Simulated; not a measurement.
## Band-structure calculation of Bi$_{2}$TeSe$_{2}$ (part 1 of 2)

Bi$_{2}$TeSe$_{2}$ (R-3m, 5 atoms in the cell), computed with DFT, HSE06, plane waves, PAW, no spin polarisation (unnamed code).

The structure was built on a prototype by a generator; it need not be a known phase. The geometry comes from this level: r2scan-rvv10 (a point of a series of strains). It belongs to a series of runs on one base structure; here: hydrostatic strain +5.0%. Figures and captions count atoms from 1; the log counts them from 0 in places.

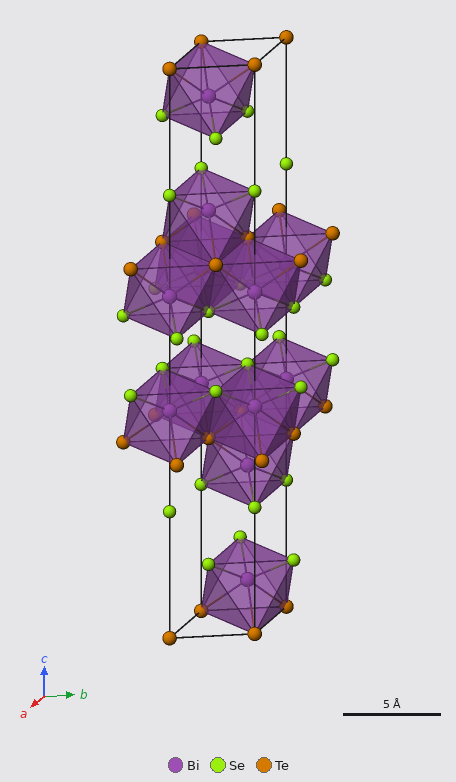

Figure 1. The structure as given in the input (polyhedral view of the cell 3 times as large as that of the calculation, set on its symmetry axes, seen slightly off an axis; polyhedra are completed across the faces of the cell).

**The input**
```yaml
crystal:
  lattice:
    - [2.2228262162, 1.2833493143, 10.4270284972]
    - [-2.2228262162, 1.2833493143, 10.4270284972]
    - [0.0, -2.5666986286, 10.4270284972]
  atoms:
    - { symbol: Bi, position: [0.3995685419, 0.3995685419, 0.3995685419] }
    - { symbol: Bi, position: [0.6004314581, 0.6004314581, 0.6004314581] }
    - { symbol: Se, position: [0.222194226, 0.222194226, 0.222194226] }
    - { symbol: Se, position: [0.777805774, 0.777805774, 0.777805774] }
    - { symbol: Te, position: [0.0, 0.0, 0.0] }
kpoints:
  mp_grid: { grid: [4, 4, 4] }
  band_path:
    path:
      - [0.0, 0.0, 0.0]
      - [0.5, 0.5, 0.5]
      - [0.8232343563, 0.1767656437, 0.5]
      - [0.5, -0.1767656437, 0.1767656437]
      - [0.5, 0.0, 0.0]
      - [0.3383828219, -0.3383828219, 0.0]
      - [0.6616171781, 0.0, 0.3383828219]
      - [0.5, 0.0, 0.5]
      - [0.364583, 0.489583, -0.5]
    npoints: 1
hamiltonian:
  xc: hse06
scf:
  occupations: { method: fixed }
  n_extra_bands: 5
output:
  forces: true
  stress: true
  eigenvalues: true
  write_density: true
  write_potential: true
  elf: true
  volumetric_format: npy
```

Command:
```bash
dft run input.yaml --threads 4 --pin off --max-ram 4608MiB --backend cpu --events-out ev --progress --plain --runs-dir out
```

**What the program printed**
```
Warning: output.stress: scf.convergence.dr2_threshold = 1e-7 eV (the SCF's general default) is looser than the 5e-10 eV advised for a printed stress (1e-10 eV for each atom of the cell: 5). What an SCF threshold leaves in a stress goes as its square root, and in the free energy as the threshold itself, and one threshold admits the most on a small cell: of the crystals measured, under no hybrid functional and no lock of the moments, on runs that ended without the residual-converged pass, on stresses that held no estimate of that error, the worst erred by over 100 MPa in a component at 1e-7 eV an atom and by under 5 at 1e-10. Set scf.convergence.dr2_threshold to 5e-10 eV or tighter. The threshold is an SCF's pass mark: one that does not reach it within its budget of iterations ends unconverged, or closes short of it on a stop that the run arms, and scf.convergence.dr2_threshold's page says what that costs each kind of run
Warning: output.stress: scf.exx.energy_threshold = 1e-6 eV is looser than the 5e-8 eV advised for a stress under a hybrid functional (1e-8 eV for each atom of the cell: 5). Every SCF of the exchange loop can meet its threshold on dr2 while the loop round them stops early: no threshold on dr2 bounds what that leaves in the stress. Set scf.exx.energy_threshold to 5e-8 eV or tighter. The threshold is the loop's pass mark: a loop that does not reach it within its budget of cycles ends unconverged, and scf.exx.energy_threshold's page has the law
basis.fft_grid_basis auto: the FFT boxes are laid along the combinations [[1, -1, 0], [0, 1, 0], [0, -1, 1]] of the cell's own vectors, 4.446, 10.738 and 4.446 Å long. The dense box has 30×72×30 points. Along the cell's own vectors, as sized, it would have 72×72×72, 5.76 times as many. Of the 12 symmetry operations that the crystal satisfies within crystal.symmetry.tolerance (time reversal apart; of a slab, those that keep its plane) the dense box along the cell's own vectors carries 12, and the one as laid loses 8 of those. basis.fft_grid_basis: typed keeps the cell's own vectors: state it where this run's energies or levels are differenced outside the engine with another run's, or held beside a run that keeps those vectors. Those combinations have planes normal to reciprocal vector 3, as the cell's own vectors have. Each planar average written beside output.write_density, output.write_potential has a row for each plane of the box: 30. The volumetric files lie along those combinations, not along the cell's own vectors: a cube or XSF file states them, and fields.json those of NumPy files.
scf.n_extra_bands = 5 over 39 filled bands (N_el = 78.0): the run solves 44 bands
Engine: dft, x86_64-unknown-linux-gnu
Pseudopotentials: kind: paw
Pseudopotential: Bi, paw, valence charge 15, recommended cutoff 420 eV (normal), Bi.paw
Pseudopotential: Se, paw, valence charge 16, recommended cutoff 420 eV (normal), Se.paw
Pseudopotential: Te, paw, valence charge 16, recommended cutoff 420 eV (normal), Te.paw
Functional definition: HSE06
  parameter a = 0.25
  parameter omega = 0.11/bohr
  exchange = pbe_x - a*pbe_x_sr(omega) + a*exact_x_sr(omega)
  correlation = pbe_c
davidson cushion auto → on  (no smearing: the cushion is to keep the highest requested band from converging to the state above it; pin scf.eigensolver.cushion to override)
Crystal: 5 atoms, lattice volume = 178.469 Å³
Basis set: ecut = 420 eV, 3545 PW (Γ), FFT grids on a1−a2, a2, −a2+a3, exchange–correlation on 60×144×60 points (8 copies of the dense FFT grid, shifted against one another)
Bands: 44, of which v1, the nominal top of the filled ones, is band 39 counted from 1 (38 counted from 0)
Symmetry: 12 space group operations
Space group: R-3m (ITA 166), of the structure as read, at distance tolerance 5.6e-5 Å
k-points: 13 of 64
Non-local potential: Bi, projectors of the file, l = 0: 2, l = 1: 2, l = 2: 2, l = 3: 2
Non-local potential: Se, projectors of the file, l = 0: 2, l = 1: 2, l = 2: 3, l = 3: 1
Non-local potential: Te, projectors of the file, l = 0: 2, l = 1: 2, l = 2: 2, l = 3: 2
PAW form: soft (Blöchl's): semilocal exchange-correlation on the pseudo side does not see the compensation charge
PAW frozen core: Bi, regenerated for the run's functional, and the local potential with it (the file was generated under x = pbe(κ = 0.804, μ = 0.2195149727645171), c = pbe(β = 0.06672455060314922))
PAW frozen core: Se, regenerated for the run's functional, and the local potential with it (the file was generated under x = pbe(κ = 0.804, μ = 0.2195149727645171), c = pbe(β = 0.06672455060314922))
PAW frozen core: Te, regenerated for the run's functional, and the local potential with it (the file was generated under x = pbe(κ = 0.804, μ = 0.2195149727645171), c = pbe(β = 0.06672455060314922))
PAW one-centre angular grid: Bi, 590 points (default); XC on 64 Gauss nodes
PAW one-centre angular grid: Se, 590 points (default); XC on 64 Gauss nodes
PAW one-centre angular grid: Te, 590 points (default); XC on 64 Gauss nodes
Initial density: superposition of atomic densities (neutral atoms: chi_scale 0, normalization atom), corrected by the library's trained network
Initial wavefunctions: pseudopotential atomic-orbital guess
Functional: x = pbe(κ = 0.804, μ = 0.2195149727645171), c = pbe(β = 0.06672455060314922), warm-up for x = pbe(κ = 0.804, μ = 0.2195149727645171) + 0.25 (exact − pbe) at short range (hse, ω = 0.20786987370883472 Å⁻¹), c = pbe(β = 0.06672455060314922); HSE06 as pw.x's `hse` composes it (authors' and Libxc's form: `xc: wpbeh`)
SCF iter   1: F=—  HF=-42712.665255 eV  |F-HF|=—  |Δ(HF+E_count)|=         —  Δρ=1.60e-3  dr2=9.39e-3  ethr=1.77e-3  ⟨swp⟩=6.2  Hψ=2244  notcnv=0
preconditioner: auto → none  [insulator: Δε(μ)=0.810 eV  Ē_g=7.700 eV  n_scr=42 (ndim 8)  ℏωp=14.7 eV  f_vac=0.132]
SCF iter   2: F=—  HF=-42712.668972 eV  |F-HF|=—  |Δ(HF+E_count)|=   3.72e-3  Δρ=1.31e-3  dr2=2.33e-2  ethr=1.20e-5  ⟨swp⟩=4.3  Hψ=1878  notcnv=0
SCF iter   3: F=—  HF=-42712.668151 eV  |F-HF|=—  |Δ(HF+E_count)|=   8.21e-4  Δρ=1.09e-3  dr2=1.51e-2  ethr=1.20e-5  ⟨swp⟩=4.0  Hψ=1459  notcnv=0
SCF iter   4: F=—  HF=-42712.666779 eV  |F-HF|=—  |Δ(HF+E_count)|=   1.37e-3  Δρ=4.88e-4  dr2=2.53e-3  ethr=1.20e-5  ⟨swp⟩=2.8  Hψ=1281  notcnv=0
iter 5 solved again at ethr=1.85e-7 eV; its pass at ethr=3.25e-6 eV (dr2=1.45e-4 eV) is discarded
SCF iter   5: F=—  HF=-42712.666630 eV  |F-HF|=—  |Δ(HF+E_count)|=   1.49e-4  Δρ=1.36e-4  dr2=1.40e-4  ethr=1.85e-7  ⟨swp⟩=3.2  Hψ=2665  notcnv=0
SCF iter   6: F=-42712.666638 eV  HF=-42712.666635 eV  |F-HF|=2.25e-6  |Δ(HF+E_count)|=   5.18e-6  Δρ=2.62e-5  dr2=1.26e-6  ethr=1.79e-7  ⟨swp⟩=3.2  Hψ=1349  notcnv=0
SCF 1 stopped early in 6 iterations: F = -42712.666638 eV  dr2 = 1.26e-6
  greatest PAW one-centre occupation: 1.000 electrons in one spin orbital (limit 2), on the Se atom at site 3 (counted from 0), in its partial waves of l = 2
Initial density: handed on by an earlier stage of this run
Initial wavefunctions: those handed on with the density
Functional: x = pbe(κ = 0.804, μ = 0.2195149727645171) + 0.25 (exact − pbe) at short range (hse, ω = 0.20786987370883472 Å⁻¹), c = pbe(β = 0.06672455060314922); HSE06 as pw.x's `hse` composes it (authors' and Libxc's form: `xc: wpbeh`)
Exchange kernel: α = 0.2500, screened, ω = 0.2079 Å⁻¹, Wigner–Seitz truncation, v(0) = 1042.1930 eV·Å³, q-mesh 4×4×4, nearest image of the exchange supercell L = 17.78 Å, pair-density grid 27×72×27, without the augmentation charges, whose exchange is taken in its separable form by FFT convolution over the k-point mesh (the finest that the files' search goes to), smooth part of the exact exchange by density-matrix convolution
Frozen-core exchange: fock
SCF iter   1: F=—  HF=-42727.288965 eV  |F-HF|=—  |Δ(HF+E_count)|=         —  Δρ=4.56e-3  dr2=6.14e-2  ethr=1.62e-8  ⟨swp⟩=10.1  Hψ=3849  notcnv=0
preconditioner: auto → none  [insulator: Δε(μ)=1.304 eV  Ē_g=8.796 eV  n_scr=42 (ndim 8)  ℏωp=14.7 eV  f_vac=0.133]
SCF iter   2: F=—  HF=-42727.280453 eV  |F-HF|=—  |Δ(HF+E_count)|=   8.51e-3  Δρ=3.47e-3  dr2=1.00e-1  ethr=1.62e-8  ⟨swp⟩=8.0  Hψ=3294  notcnv=0
SCF iter   3: F=—  HF=-42727.272620 eV  |F-HF|=—  |Δ(HF+E_count)|=   7.83e-3  Δρ=2.01e-3  dr2=4.99e-2  ethr=1.62e-8  ⟨swp⟩=7.8  Hψ=3181  notcnv=0  defer=5
SCF iter   4: F=—  HF=-42727.266656 eV  |F-HF|=—  |Δ(HF+E_count)|=   5.96e-3  Δρ=9.75e-4  dr2=8.19e-3  ethr=1.62e-8  ⟨swp⟩=6.5  Hψ=2637  notcnv=0  defer=1
SCF iter   5: F=—  HF=-42727.283190 eV  |F-HF|=—  |Δ(HF+E_count)|=   1.65e-2  Δρ=9.48e-4  dr2=3.34e-3  ethr=1.62e-8  ⟨swp⟩=6.0  Hψ=2692  notcnv=0
SCF iter   6: F=—  HF=-42727.282503 eV  |F-HF|=—  |Δ(HF+E_count)|=   6.87e-4  Δρ=2.85e-4  dr2=2.91e-4  ethr=1.62e-8  ⟨swp⟩=5.0  Hψ=2198  notcnv=0
SCF iter   7: F=—  HF=-42727.282941 eV  |F-HF|=—  |Δ(HF+E_count)|=   4.38e-4  Δρ=1.52e-4  dr2=1.57e-4  ethr=1.62e-8  ⟨swp⟩=5.0  Hψ=1932  notcnv=0
SCF iter   8: F=-42727.282914 eV  HF=-42727.282916 eV  |F-HF|=2.39e-6  |Δ(HF+E_count)|=   2.52e-5  Δρ=2.74e-5  dr2=7.78e-6  ethr=1.62e-8  ⟨swp⟩=4.0  Hψ=1625  notcnv=0
SCF 2 stopped early in 8 iterations: F = -42727.282914 eV  dr2 = 7.78e-6
  Residual-converged pass: ⟨swp⟩=4.0  Hψ=1967  notcnv=0  max |occ|·‖R‖ = 5.9e-6 eV (tolerance 6.7e-6 eV)  dr2=7.70e-6  dr2_onsite=6.22e-8  max |Δocc| = 0.0e0
hybrid outer 1: dexx = +1.970e-2 eV, tail = 1.72e-4 eV
Exchange kernel: α = 0.2500, screened, ω = 0.2079 Å⁻¹, Wigner–Seitz truncation, v(0) = 1042.1930 eV·Å³, q-mesh 4×4×4, nearest image of the exchange supercell L = 17.78 Å, pair-density grid 27×72×27, without the augmentation charges, whose exchange is taken in its separable form by FFT convolution over the k-point mesh (the finest that the files' search goes to), smooth part of the exact exchange by density-matrix convolution
Frozen-core exchange: fock
SCF iter   1: F=—  HF=-42727.282869 eV  |F-HF|=—  |Δ(HF+E_count)|=         —  Δρ=7.36e-5  dr2=3.78e-5  ethr=1.10e-6  ⟨swp⟩=2.0  Hψ=1261  notcnv=0
preconditioner: auto → none  [insulator: Δε(μ)=1.268 eV  Ē_g=8.780 eV  n_scr=42 (ndim 8)  ℏωp=14.7 eV  f_vac=0.133]
SCF iter   2: F=—  HF=-42727.282866 eV  |F-HF|=—  |Δ(HF+E_count)|=   2.53e-6  Δρ=2.33e-5  dr2=8.12e-7  ethr=4.18e-8  ⟨swp⟩=3.3  Hψ=1522  notcnv=0
SCF iter   3: F=—  HF=-42727.282868 eV  |F-HF|=—  |Δ(HF+E_count)|=   1.68e-6  Δρ=1.56e-5  dr2=6.09e-7  ethr=5.82e-10  ⟨swp⟩=4.2  Hψ=2173  notcnv=0
SCF iter   4: F=—  HF=-42727.282868 eV  |F-HF|=—  |Δ(HF+E_count)|=   1.07e-7  Δρ=2.47e-6  dr2=1.06e-8  ethr=5.82e-10  ⟨swp⟩=3.0  Hψ=1355  notcnv=0
SCF iter   5: F=—  HF=-42727.282868 eV  |F-HF|=—  |Δ(HF+E_count)|=   4.80e-8  Δρ=1.28e-6  dr2=4.47e-9  ethr=6.62e-12  ⟨swp⟩=4.8  Hψ=2003  notcnv=0
SCF iter   6: F=-42727.282868 eV  HF=-42727.282868 eV  |F-HF|=2.18e-11  |Δ(HF+E_count)|=   1.34e-9  Δρ=3.50e-7  dr2=4.14e-10  ethr=5.34e-12  ⟨swp⟩=3.0  Hψ=1486  notcnv=0
SCF 3 converged in 6 iterations: F = -42727.282868 eV  dr2 = 4.14e-10
  Residual-converged pass: ⟨swp⟩=3.0  Hψ=1535  notcnv=0  max |occ|·‖R‖ = 6.4e-7 eV (tolerance 7.0e-7 eV)  dr2=4.15e-10  dr2_onsite=7.02e-11  max |Δocc| = 0.0e0
```

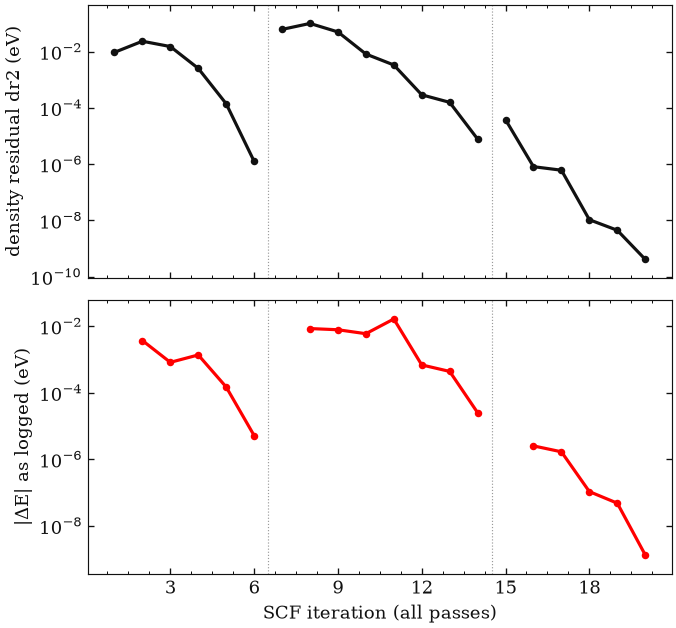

Figure 2. Convergence of the self-consistent field: density residual dr2 and size of the energy change against the SCF iteration. The run starts with a semilocal functional; after that each stretch between dotted lines is one SCF of the hybrid functional between two exact rebuilds of the exchange operator by the outer loop. Early passes are stopped at a loose threshold. The passes take 6, 8 and 6 iterations.

```
hybrid outer 2: dexx = +1.983e-6 eV, tail = 4.90e-8 eV, Δε = 2.40e-3 eV (about 7.50e-5 eV left of the loop's levels), ΔF = 2.50e-3 eV/Å (tail 8.05e-4)
NSCF: frozen V_eff on 9 k-points
hybrid SCF converged: 2 outer / 14 inner (+6 warm-up), last move |dexx| = 1.98e-6 eV, tail = 4.90e-8 eV
Stability not checked: this state was not tested for a lower state beside it, because the functional holds exact exchange (a hybrid, or Hartree-Fock), whose exchange loop this test does not read (fock_operator; see scf.lower_state_search)
Free energy (F): -42727.282868 eV
Frozen-core exchange: fock
Harris-Foulkes:  -42727.282868 eV  (|F-HF|=2.18e-11)
Internal energy: -42727.282868 eV  (E = F + TS)
E sigma→0 (E₀):  -42727.282868 eV
Fermi energy:    5.835873 eV
--- Per-component energies (eV) ---
  E_band       = -1574.936035
  E_kinetic    = 1008.977958
  E_local      = -10481.541835  (includes V_loc(G=0)·N_el)
  E_nonlocal   = -376.782808
  E_hartree    = 4780.256365
  E_xc         = -508.862377
  E_vxc        = -468.793739  (∫ρ·V_xc dr)
  E_exx        = -250.588025  (= α·E_x^exact, valence–valence)
  E_paw        = -29697.827804  (= ΣΔE_a)
  E_vpaw       = -316.130771  (= ΣTr[D̂ρ^β])
  E_aug_tail   = -0.002203  (compensation charges beyond the density's cutoff)
  E_ewald      = -7198.892371
  E_core_change = -2.019766  (= ΣΔE_core)
  E_smearing   = -0.000000  (= −TS)
  E_closure    = -0.000001  (closes the sum)
  Σ components = -42727.282868   (vs F -42727.282868, Δ=0.00e0)
```

Timing: the HSE06 single point behind this (5 atoms in its input) took 4.4 min (wall time) on 4 threads of Intel Xeon at 2.7 GHz, with a peak memory of 3.9 GiB. The host was shared with other jobs. The unnamed code was a development build.
